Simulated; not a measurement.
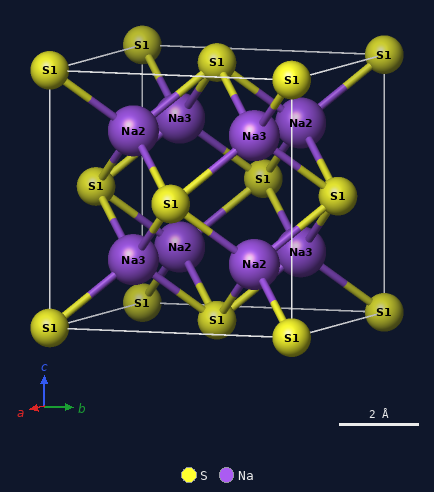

*The structure as given in the input (ball-and-stick view of the cell 4 times as large as that of the calculation, set on its symmetry axes, seen slightly off an axis; atoms are numbered from 1 in the order of the input).*

Near neighbours in the crystal (not all of them lie inside the picture): S has 8 Na at 2.86 Å; Na has 4 S at 2.86 Å.

## Band-structure calculation of Na2S (part 1 of 2)

Na2S (Fm-3m, 3 atoms in the cell), computed with DFT, HSE06, plane waves, PAW, no spin polarisation (unnamed code).

The structure was built on a prototype by a generator. The geometry comes from this level: r2SCAN (a point of a series of strains). It belongs to a series of runs on one base structure; here: hydrostatic strain +1.5%. Figures and captions count atoms from 1; the log counts them from 0 in places.

Input file:
```yaml
crystal:
  lattice:
    - [0.0, 3.3042639376, 3.3042639376]
    - [3.3042639376, 0.0, 3.3042639376]
    - [3.3042639376, 3.3042639376, 0.0]
  atoms:
    - { symbol: S, position: [0.0, 0.0, 0.0] }
    - { symbol: Na, position: [0.25, 0.25, 0.25] }
    - { symbol: Na, position: [0.75, 0.75, 0.75] }
kpoints:
  mp_grid: { grid: [6, 6, 6] }
  band_path:
    path:
      - [0.0, 0.0, 0.0]
      - [0.5, 0.0, 0.5]
      - [0.625, 0.25, 0.625]
      - [0.375, 0.375, 0.75]
      - [0.5, 0.5, 0.5]
      - [0.5, 0.25, 0.75]
    npoints: 1
hamiltonian:
  xc: hse06
scf:
  occupations: { method: fixed }
  n_extra_bands: 4
output:
  forces: true
  stress: true
  eigenvalues: true
  write_density: true
  write_potential: true
  elf: true
  volumetric_format: npy
```

Launch command:
```bash
dft run input.yaml --threads 4 --pin off --max-ram 4608MiB --backend cpu --events-out ev --progress --plain --runs-dir out
```

The program's output:
```
Warning: output.stress: scf.convergence.dr2_threshold = 1e-7 eV (the SCF's general default) is looser than the 3e-10 eV advised for a printed stress (1e-10 eV for each atom of the cell: 3). What an SCF threshold leaves in a stress goes as its square root, and in the free energy as the threshold itself, and one threshold admits the most on a small cell: of the crystals measured, under no hybrid functional and no lock of the moments, on runs that ended without the residual-converged pass, on stresses that held no estimate of that error, the worst erred by over 100 MPa in a component at 1e-7 eV an atom and by under 5 at 1e-10. Set scf.convergence.dr2_threshold to 3e-10 eV or tighter. The threshold is an SCF's pass mark: one that does not reach it within its budget of iterations ends unconverged, or closes short of it on a stop that the run arms, and scf.convergence.dr2_threshold's page says what that costs each kind of run
Warning: output.stress: scf.exx.energy_threshold = 1e-6 eV is looser than the 3e-8 eV advised for a stress under a hybrid functional (1e-8 eV for each atom of the cell: 3). Every SCF of the exchange loop can meet its threshold on dr2 while the loop round them stops early: no threshold on dr2 bounds what that leaves in the stress. Set scf.exx.energy_threshold to 3e-8 eV or tighter. The threshold is the loop's pass mark: a loop that does not reach it within its budget of cycles ends unconverged, and scf.exx.energy_threshold's page has the law
scf.n_extra_bands = 4 over 12 filled bands (N_el = 24.0): the run solves 16 bands
Engine: dft, aarch64-unknown-linux-gnu
Pseudopotentials: kind: paw
Pseudopotential: S, paw, valence charge 6, recommended cutoff 420 eV (normal), S.paw
Pseudopotential: Na, paw, valence charge 9, recommended cutoff 420 eV (normal), Na.paw
Functional definition: HSE06
  parameter a = 0.25
  parameter omega = 0.11/bohr
  exchange = pbe_x - a*pbe_x_sr(omega) + a*exact_x_sr(omega)
  correlation = pbe_c
davidson cushion auto → on  (no smearing: the cushion is to keep the highest requested band from converging to the state above it; pin scf.eigensolver.cushion to override)
Crystal: 3 atoms, lattice volume = 72.153 Å³
Basis set: ecut = 420 eV, 1411 PW (Γ), exchange–correlation on 64×64×64 points (8 copies of the dense FFT grid, shifted against one another)
Bands: 16, of which v1, the nominal top of the filled ones, is band 12 counted from 1 (11 counted from 0)
Symmetry: 48 space group operations
Space group: Fm-3m (ITA 225), of the structure as read, at distance tolerance 4.2e-5 Å
k-points: 16 of 216
Non-local potential: S, projectors of the file, l = 0: 2, l = 1: 2, l = 2: 2
Non-local potential: Na, projectors of the file, l = 0: 3, l = 1: 2, l = 2: 1
PAW form: soft (Blöchl's): semilocal exchange-correlation on the pseudo side does not see the compensation charge
PAW frozen core: S, regenerated for the run's functional, and the local potential with it (the file was generated under x = pbe(κ = 0.804, μ = 0.2195149727645171), c = pbe(β = 0.06672455060314922))
PAW frozen core: Na, regenerated for the run's functional, and the local potential with it (the file was generated under x = pbe(κ = 0.804, μ = 0.2195149727645171), c = pbe(β = 0.06672455060314922))
PAW one-centre angular grid: S, 110 points (default); XC on 64 Gauss nodes
PAW one-centre angular grid: Na, 110 points (default); XC on 96 Gauss nodes
Initial density: superposition of atomic densities (neutral atoms: chi_scale 0, normalization atom), corrected by the library's trained network
Initial wavefunctions: pseudopotential atomic-orbital guess
Functional: x = pbe(κ = 0.804, μ = 0.2195149727645171), c = pbe(β = 0.06672455060314922), warm-up for x = pbe(κ = 0.804, μ = 0.2195149727645171) + 0.25 (exact − pbe) at short range (hse, ω = 0.20786987370883472 Å⁻¹), c = pbe(β = 0.06672455060314922); HSE06 as pw.x's `hse` composes it (authors' and Libxc's form: `xc: wpbeh`)
SCF iter   1: F=—  HF=-3878.139287 eV  |F-HF|=—  |Δ(HF+E_count)|=         —  Δρ=1.01e-3  dr2=1.66e-3  ethr=1.77e-3  ⟨swp⟩=10.1  Hψ=1189  notcnv=0
preconditioner: auto → none  [insulator: Δε(μ)=2.369 eV  Ē_g=9.421 eV  n_scr=14 (ndim 8)  ℏωp=12.4 eV  f_vac=0.129]
iter 2 solved again at ethr=4.62e-7 eV; its pass at ethr=6.90e-6 eV (dr2=1.11e-4 eV) is discarded
SCF iter   2: F=-3878.139100 eV  HF=-3878.139166 eV  |F-HF|=6.63e-5  |Δ(HF+E_count)|=   1.20e-4  Δρ=3.31e-4  dr2=1.11e-4  ethr=4.62e-7  ⟨swp⟩=2.8  Hψ=1428  notcnv=0
SCF 1 stopped early in 2 iterations: F = -3878.139100 eV  dr2 = 1.11e-4
  greatest PAW one-centre occupation: 0.999 electrons in one spin orbital (limit 2), on the Na atom at site 2 (counted from 0), in its partial waves of l = 0
Initial density: handed on by an earlier stage of this run
Initial wavefunctions: those handed on with the density
Functional: x = pbe(κ = 0.804, μ = 0.2195149727645171) + 0.25 (exact − pbe) at short range (hse, ω = 0.20786987370883472 Å⁻¹), c = pbe(β = 0.06672455060314922); HSE06 as pw.x's `hse` composes it (authors' and Libxc's form: `xc: wpbeh`)
Exchange kernel: α = 0.2500, screened, ω = 0.2079 Å⁻¹, Wigner–Seitz truncation, v(0) = 1046.9106 eV·Å³, q-mesh 6×6×6, nearest image of the exchange supercell L = 28.04 Å, pair-density grid 18×18×18, without the augmentation charges, whose exchange is taken in its separable form by FFT convolution over the k-point mesh (sized by the pseudopotential files, 27×27×27 at the most), smooth part of the exact exchange by density-matrix convolution
Frozen-core exchange: fock
SCF iter   1: F=—  HF=-3879.130786 eV  |F-HF|=—  |Δ(HF+E_count)|=         —  Δρ=5.12e-3  dr2=1.20e-2  ethr=4.61e-6  ⟨swp⟩=5.8  Hψ=1168  notcnv=0
preconditioner: auto → none  [insulator: Δε(μ)=3.342 eV  Ē_g=10.858 eV  n_scr=14 (ndim 8)  ℏωp=12.4 eV  f_vac=0.126]
SCF iter   2: F=—  HF=-3879.124463 eV  |F-HF|=—  |Δ(HF+E_count)|=   6.32e-3  Δρ=1.24e-3  dr2=1.11e-3  ethr=4.61e-6  ⟨swp⟩=3.1  Hψ=834  notcnv=0
SCF iter   3: F=—  HF=-3879.127584 eV  |F-HF|=—  |Δ(HF+E_count)|=   3.12e-3  Δρ=6.90e-4  dr2=3.09e-4  ethr=3.17e-6  ⟨swp⟩=3.1  Hψ=688  notcnv=0
SCF iter   4: F=—  HF=-3879.127497 eV  |F-HF|=—  |Δ(HF+E_count)|=   8.70e-5  Δρ=1.53e-4  dr2=1.67e-5  ethr=1.23e-6  ⟨swp⟩=3.0  Hψ=635  notcnv=0
SCF iter   5: F=-3879.127514 eV  HF=-3879.127518 eV  |F-HF|=3.73e-6  |Δ(HF+E_count)|=   2.08e-5  Δρ=3.97e-5  dr2=3.45e-6  ethr=5.81e-8  ⟨swp⟩=3.6  Hψ=685  notcnv=0
SCF 2 stopped early in 5 iterations: F = -3879.127514 eV  dr2 = 3.45e-6
hybrid outer 1: dexx = +3.535e-3 eV, tail = 1.63e-5 eV
Exchange kernel: α = 0.2500, screened, ω = 0.2079 Å⁻¹, Wigner–Seitz truncation, v(0) = 1046.9106 eV·Å³, q-mesh 6×6×6, nearest image of the exchange supercell L = 28.04 Å, pair-density grid 18×18×18, without the augmentation charges, whose exchange is taken in its separable form by FFT convolution over the k-point mesh (sized by the pseudopotential files, 27×27×27 at the most), smooth part of the exact exchange by density-matrix convolution
Frozen-core exchange: fock
SCF iter   1: F=—  HF=-3879.127384 eV  |F-HF|=—  |Δ(HF+E_count)|=         —  Δρ=5.21e-5  dr2=1.30e-6  ethr=3.40e-7  ⟨swp⟩=2.0  Hψ=576  notcnv=0
preconditioner: auto → none  [insulator: Δε(μ)=3.363 eV  Ē_g=10.849 eV  n_scr=14 (ndim 8)  ℏωp=12.4 eV  f_vac=0.131]
SCF iter   2: F=—  HF=-3879.127384 eV  |F-HF|=—  |Δ(HF+E_count)|=   3.23e-7  Δρ=7.75e-6  dr2=6.08e-8  ethr=3.79e-9  ⟨swp⟩=3.1  Hψ=818  notcnv=0
SCF iter   3: F=—  HF=-3879.127384 eV  |F-HF|=—  |Δ(HF+E_count)|=   2.14e-7  Δρ=6.86e-6  dr2=5.19e-8  ethr=7.84e-11  ⟨swp⟩=4.1  Hψ=884  notcnv=0
SCF iter   4: F=—  HF=-3879.127384 eV  |F-HF|=—  |Δ(HF+E_count)|=   1.04e-8  Δρ=5.40e-6  dr2=8.29e-9  ethr=7.84e-11  ⟨swp⟩=3.0  Hψ=831  notcnv=0
SCF iter   5: F=-3879.127384 eV  HF=-3879.127384 eV  |F-HF|=4.46e-10  |Δ(HF+E_count)|=  3.44e-10  Δρ=1.03e-6  dr2=5.59e-10  ethr=3.40e-11  ⟨swp⟩=3.6  Hψ=838  notcnv=0
SCF 3 converged in 5 iterations: F = -3879.127384 eV  dr2 = 5.59e-10
  Residual-converged pass: ⟨swp⟩=2.0  Hψ=410  notcnv=0  max |occ|·‖R‖ = 2.4e-6 eV (tolerance 2.4e-6 eV)  dr2=5.58e-10  dr2_onsite=1.67e-11  max |Δocc| = 0.0e0
```

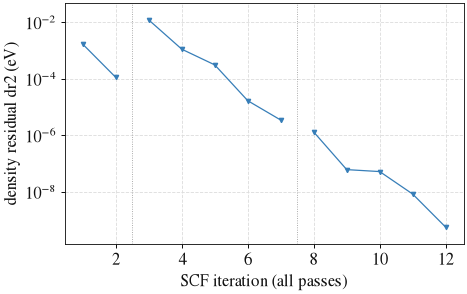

*Convergence of the self-consistent field: density residual dr2 against the SCF iteration. The run starts with a semilocal functional; after that each stretch between dotted lines is one SCF of the hybrid functional between two exact rebuilds of the exchange operator by the outer loop. Early passes are stopped at a loose threshold.*

The passes take 2, 5 and 5 iterations.

```
hybrid outer 2: dexx = +2.089e-7 eV, tail = 3.79e-9 eV, Δε = 3.11e-3 eV (about 7.21e-5 eV left of the loop's levels)
NSCF: frozen V_eff on 6 k-points
hybrid SCF converged: 2 outer / 10 inner (+2 warm-up), last move |dexx| = 2.09e-7 eV, tail = 3.79e-9 eV
Stability not checked: this state was not tested for a lower state beside it, because the functional holds exact exchange (a hybrid, or Hartree-Fock), whose exchange loop this test does not read (fock_operator; see scf.lower_state_search)
Free energy (F): -3879.127384 eV
Frozen-core exchange: fock
Harris-Foulkes:  -3879.127384 eV  (|F-HF|=4.46e-10)
Internal energy: -3879.127384 eV  (E = F + TS)
E sigma→0 (E₀):  -3879.127384 eV
Fermi energy:    1.137678 eV
--- Per-component energies (eV) ---
  E_band       = -510.719466
  E_kinetic    = 349.659840
  E_local      = -2847.732893  (includes V_loc(G=0)·N_el)
  E_nonlocal   = 258.826233
  E_hartree    = 1033.955772
  E_xc         = -141.830205
  E_vxc        = -151.532045  (∫ρ·V_xc dr)
  E_exx        = -97.247002  (= α·E_x^exact, valence–valence)
  E_paw        = -1064.520938  (= ΣΔE_a)
  E_vpaw       = 6.641454  (= ΣTr[D̂ρ^β])
  E_aug_tail   = -0.000069  (compensation charges beyond the density's cutoff)
  E_ewald      = -1370.076950
  E_core_change = -0.161173  (= ΣΔE_core)
  E_smearing   = -0.000000  (= −TS)
  E_closure    = -0.000000  (closes the sum)
  Σ components = -3879.127384   (vs F -3879.127384, Δ=0.00e0)
--- Forces (eV/Å), atoms counted from 1 ---
  atom   1  S     -0.00000000     0.00000000     0.00000000
  atom   2  Na     0.00000000    -0.00000000     0.00000000
  atom   3  Na     0.00000000    -0.00000000     0.00000000
  max |Σ_I F_I| component: 1.85e-17 eV/Å
--- Stress (GPa, compression-positive) ---
       -1.080728       0.000000      -0.000000
       -0.000000      -1.080728       0.000000
        0.000000       0.000000      -1.080728
  P = ⅓ Tr σ = -1.0807 GPa (-10.807 kbar)
--- Band table (eV; the first three rows and the last of 16) ---
  k-point 0: bands = ["-53.2417", "-53.2320", "-23.4321", "-23.4321", "-23.4321", "-23.3867", "-23.3867", "-23.3867", "-10.0061", "1.1377", "1.1377", "1.1377", "4.5013", "9.9255", "9.9255", "9.9255"]
  k-point 1: bands = ["-53.2410", "-53.2326", "-23.4303", "-23.4293", "-23.4293", "-23.3913", "-23.3900", "-23.3900", "-9.9463", "0.5679", "1.0997", "1.0997", "5.2527", "9.5436", "10.0254", "10.0254"]
  k-point 2: bands = ["-53.2392", "-53.2343", "-23.4248", "-23.4214", "-23.4214", "-23.4023", "-23.3987", "-23.3987", "-9.8223", "-0.2355", "1.0270", "1.0270", "6.4043", "8.8859", "9.5636", "9.5636"]
  k-point 15: bands = ["-53.2376", "-53.2359", "-23.4522", "-23.4448", "-23.4268", "-23.3960", "-23.3791", "-23.3763", "-9.6795", "-0.1581", "0.3498", "0.5624", "6.5472", "8.7943", "9.9848", "10.0384"]
```

Run time: the HSE06 single point behind this (3 atoms in its input) took 31 s of wall time on 4 threads of Arm Neoverse V1, with a peak memory of 1.4 GiB. The host was shared with other jobs. The unnamed code was a development build.
